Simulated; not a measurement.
# SnO: what the fields show

Input

```
crystal:
  lattice:
    - [3.0897763538, 0.0, 0.0]
    - [0.0, 3.0897763538, 0.0]
    - [0.0, 0.0, 3.0897763538]
  atoms:
    - { symbol: Sn, position: [0.0, 0.0, 0.0] }
    - { symbol: O, position: [0.5, 0.5, 0.5] }
kpoints:
  mp_grid: { grid: [10, 10, 10] }
  band_path:
    path: [[0.0, 0.0, 0.0], [0.0, 0.5, 0.0], [0.5, 0.5, 0.0], [0.5, 0.5, 0.5]]
    npoints: 1
hamiltonian:
  xc: r2scan
  dispersion: rvv10
scf:
  occupations: { method: fermi_dirac, width: 0.03 }
  n_extra_bands: 4
output:
  forces: true
  stress: true
  eigenvalues: true
  write_density: true
  write_potential: true
  elf: true
  volumetric_format: npy
```

Launched as:

```sh
dft run input.yaml --threads 2 --pin off --max-ram 2211MiB --backend cpu --events-out ev --progress --plain --runs-dir out
```

Below, planes, directions and counts refer to the conventional cell (a = 3.09 Å, b = 3.09 Å, c = 3.09 Å, α = 90.00°, β = 90.00°, γ = 90.00°).

Space group Pm-3m; a cell that goes back to a database of computed crystals (as listed there, or changed since), not necessarily the ambient phase; started from the CsCl-221 prototype, which need not be the ambient phase.

These are results of DFT, r2SCAN+rVV10, plane waves, PAW, not measurements.

The density is the valence pseudo-density of a PAW calculation; it isn't the true density close to the nuclei.

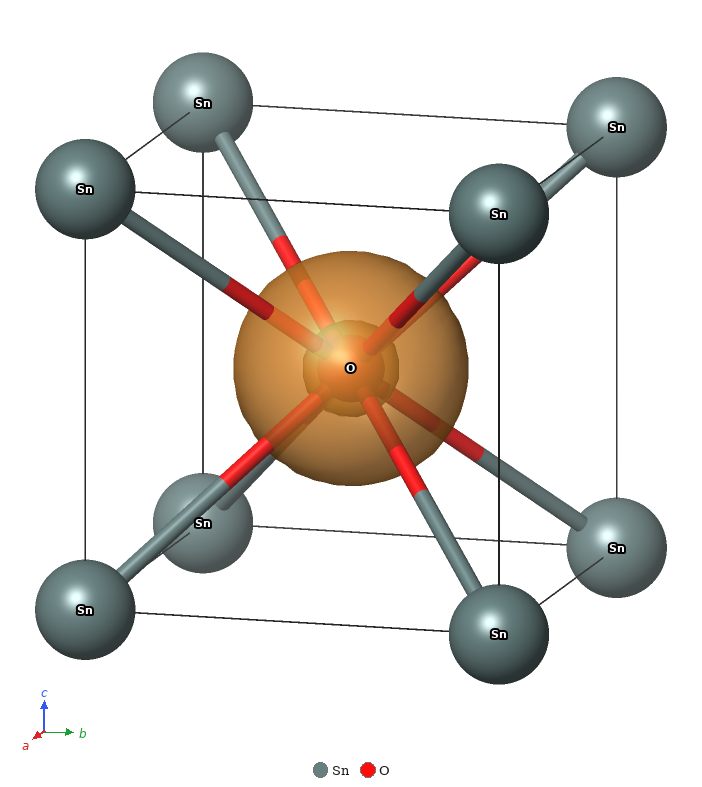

Figure 1. Isosurface of the ELF at 0.7 (orange), seen slightly off an axis. Only the valence region is drawn (cores and ρ < 0.01 e/Å³ removed). Sticks mark near contacts.

Q: Where are the electrons localised?

A: The surface consists of one region wrapped around O (its valence shell), counted in one cell of 2 atoms. Any copies at cell faces, edges or corners count once. Profiles from the grid: Sn–O (2.68 Å): the ELF is about 0.15 at the midpoint (no shared electron pair shows on this line).

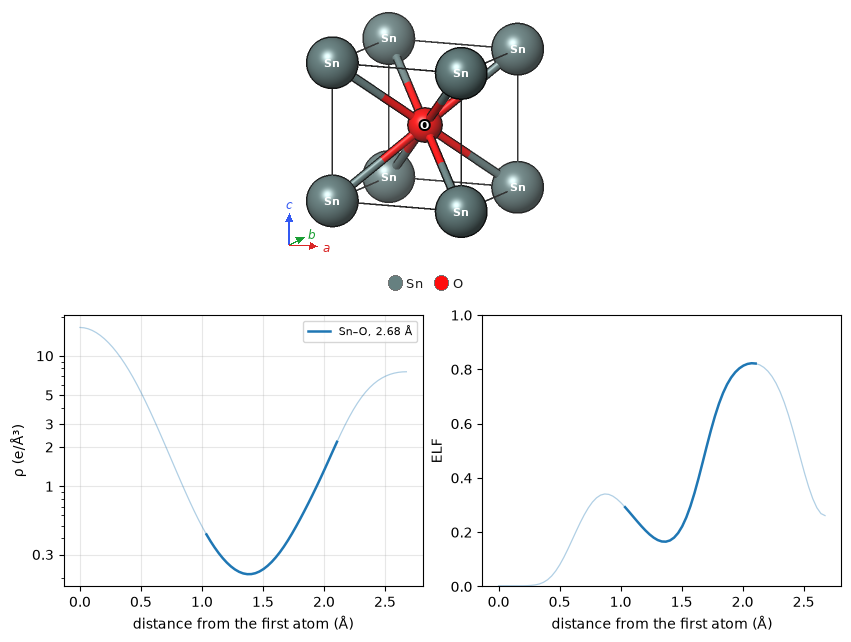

Figure 2. Valence charge density (pseudo) and electron localisation function along straight lines between neighbouring atoms. Thin, pale parts lie inside the atomic spheres. The structure is drawn too.

Q: What can be read from the curves?

A: Sn–O (2.68 Å): ρ at the midpoint is about 0.22 e/Å³; the ELF is about 0.15 at the midpoint (no localised pair shows between them).

Run time: the r2SCAN+rVV10 single point behind this (2 atoms in its input) took 8.8 s on 2 threads of Intel Xeon at 2.5 GHz (Skylake/Cascade Lake), with a peak memory of 0.43 GiB. The host was shared with other jobs. The program was a development build.
